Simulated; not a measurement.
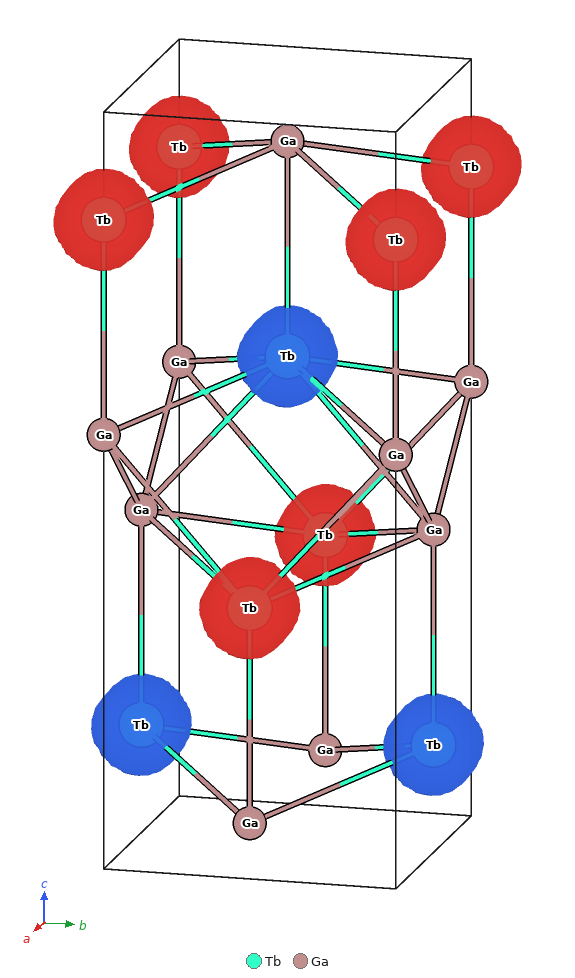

Figure 1: TbGa. Isosurfaces of the magnetisation density (up minus down) at +0.8 (blue) and −0.8 e/Å³ (red), seen slightly off an axis. Sticks mark near contacts.

Space group Cmcm; started from the CrB prototype; the SCF solution may not be the lowest one; Hubbard U of 6 eV on Tb f only; spin-polarised.

The calculation used DFT PBE+U, scalar-relativistic, plane waves, PAW.

Core electrons are frozen (PAW), and the valence fields are smoothed inside the atomic spheres.

```yaml
crystal:
  lattice:
    - [0.00000, 0.00000, -4.13982]
    - [-4.25251, 0.00000, 0.00000]
    - [0.00000, 11.01848, 0.00000]
  atoms:
    - { symbol: Tb, position: [0.50000, 0.50000, 0.64221] }
    - { symbol: Tb, position: [0.50000, 0.00000, 0.14221] }
    - { symbol: Tb, position: [0.00000, 0.50000, 0.35779] }
    - { symbol: Tb, position: [0.00000, 0.00000, 0.85779] }
    - { symbol: Ga, position: [0.50000, 0.50000, 0.92637] }
    - { symbol: Ga, position: [0.50000, 0.00000, 0.42637] }
    - { symbol: Ga, position: [0.00000, 0.50000, 0.07363] }
    - { symbol: Ga, position: [0.00000, 0.00000, 0.57363] }
```

Question: Which atoms carry the moments, and with what signs?

Answer: The spin density sits on Tb: +6.1 μB (×2) and −6.1 μB (×2) in one cell of 8 atoms: antiferromagnetic in this solution, which needn't be the ground state, with every nearest magnetic neighbour opposed. The cell of the calculation (4 atoms) carries 0.0 μB of net spin moment.

The PBE+U single point behind this (4 atoms in its input) took 68 s on 2 threads of Arm Neoverse V2, with a peak memory of 1.1 GiB. Launch command: `dft run input.yaml --threads 2 --pin off --max-ram 2662MiB --backend cpu --events-out ev --progress --plain --runs-dir out`. The host was shared with other jobs. The program was a development build.
